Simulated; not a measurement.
System: RbVCl₃, space group Pm-3m (No. 221) (cell built by us, not taken from a database).

Starting cell:
```xyz
5
Lattice="5.0251 0.0000 0.0000 0.0000 5.0251 0.0000 0.0000 0.0000 5.0251" Properties=species:S:1:pos:R:3 pbc="T T T"
Rb    0.0000    0.0000    0.0000
V     2.5126    2.5126    2.5126
Cl    2.5126    2.5126    0.0000
Cl    2.5126    0.0000    2.5126
Cl    0.0000    2.5126    2.5126
```

Calculation: several magnetic starts of one crystal ranked at fixed atoms, signs over the magnetic atoms (u up, d down), a propagation vector with a half doubling the cell with reversed moments; plane-wave DFT of a periodic cell. Level: r2SCAN.

cell charge 0 e; exact exchange fraction 0; potentials PAW default; wave cutoff 500 eV; k mesh 8x8x8; occupation rule Gaussian; occupation width 0.02 eV.

The k mesh is that of the cell as given; doubled cells use half as many points along the doubled vectors; key: 1 = non-magnetic; 2 = ferromagnetic; 3 = antiferromagnetic doubled q=(1/2 1/2 1/2).

What does the calculation give for the energy above the lowest of each magnetic start?

Among these starts the lowest is no. 3; the next, no. 2, is 11 meV/atom higher.

```csv
magnetic start,energy above the lowest (meV/atom),largest site moment (μB),final order
no. 1,481,0.000,non-magnetic
no. 2,11,2.507,ferromagnetic
no. 3,0,2.502,antiferromagnetic
```

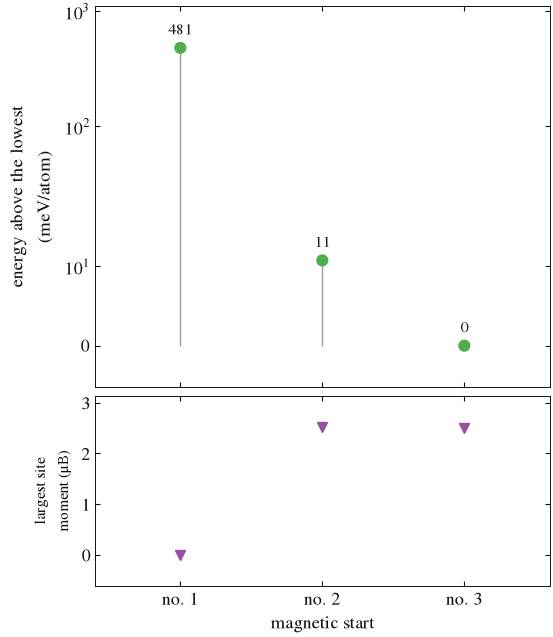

The energy axis is linear near zero and logarithmic beyond.

Note: not tested for a lower state; the state may not be the lowest.

Cost: 3 timed runs behind this (r2SCAN single point; inputs of 5 to 10 atoms) took 20 s to 3.4 min of wall time each, on one thread of Arm Neoverse V1. Launch command: `dft run input.yaml --threads 1 --pin off --max-ram 2560MiB --backend cpu --events-out ev --progress --plain --runs-dir out`. The hosts were shared, so the times are rough. The program was a development build.
